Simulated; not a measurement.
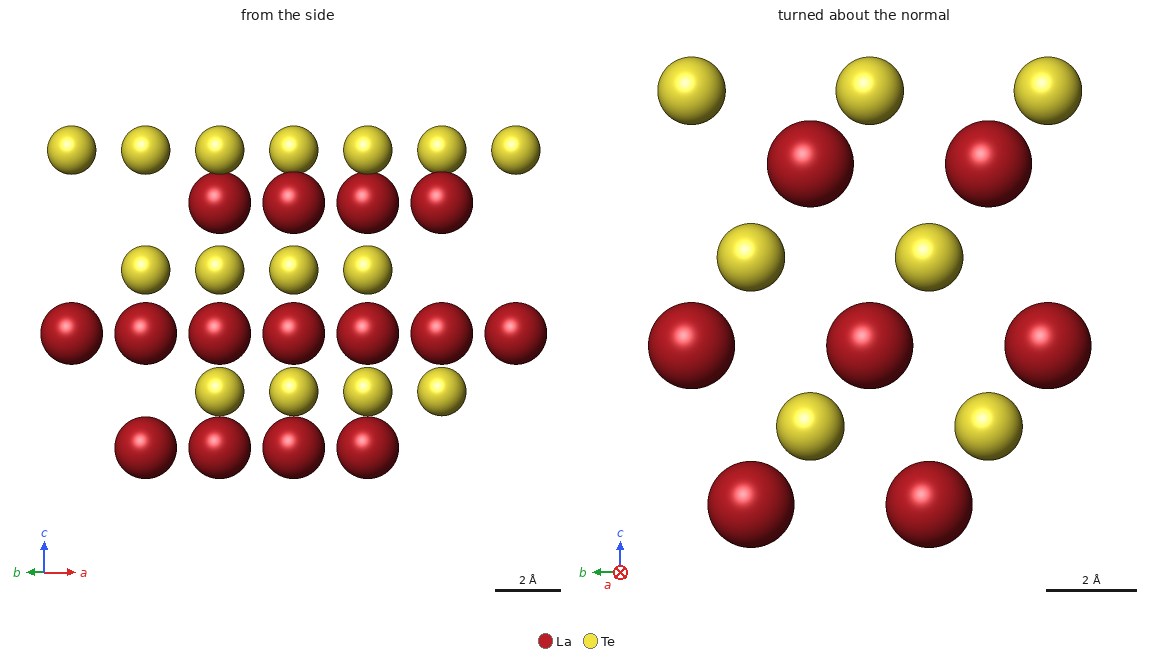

A spheres-only picture of a periodic slab, seen from the side and turned about the normal. The surface normal points up in side views; the vacuum is left out. 2×2 cells are drawn in the plane, with atoms at the edges repeated.

The cell holds 3 La, 3 Te. The slab was cut from bulk LaTe (Fm-3m).

> With which atoms do the two faces end?

The top face ends in Te, the bottom face in La. The faces differ, so the slab can carry a dipole.

> What height do the atoms span?

About 9 Å from the lowest to the highest atom.

> Count the planes and say what each contains, starting at the top.

Six planes: Te / La / Te / La / Te / La.

> Give the Miller indices of the face.

(1 1 1).

Calculation details: DFT PBE, scalar-relativistic, plane waves, PAW; E_cut = 420 eV, a 9×9×1 sampling of the Brillouin zone, Gaussian smearing of 0.1 eV, no spin polarisation.

> Work functions?

4.91 eV at the top and 3.12 eV at the bottom.

The structure comes from a structure type filled with these elements by a generator (whether the compound takes this form wasn't checked); a slab was cut from it. The atoms were relaxed in a fixed cell with DFT PBE, scalar-relativistic, plane waves, PAW.

Time and hardware: the PBE relaxation behind this (6 atoms in its input) took 2 min on 2 threads of Arm Neoverse V1, with a peak memory of 0.74 GiB. The command was `dft run input.yaml --threads 2 --pin off --max-ram 5632MiB --backend cpu --events-out ev --progress --plain --runs-dir out`. The host was shared, so the time is rough. The program was a development build.
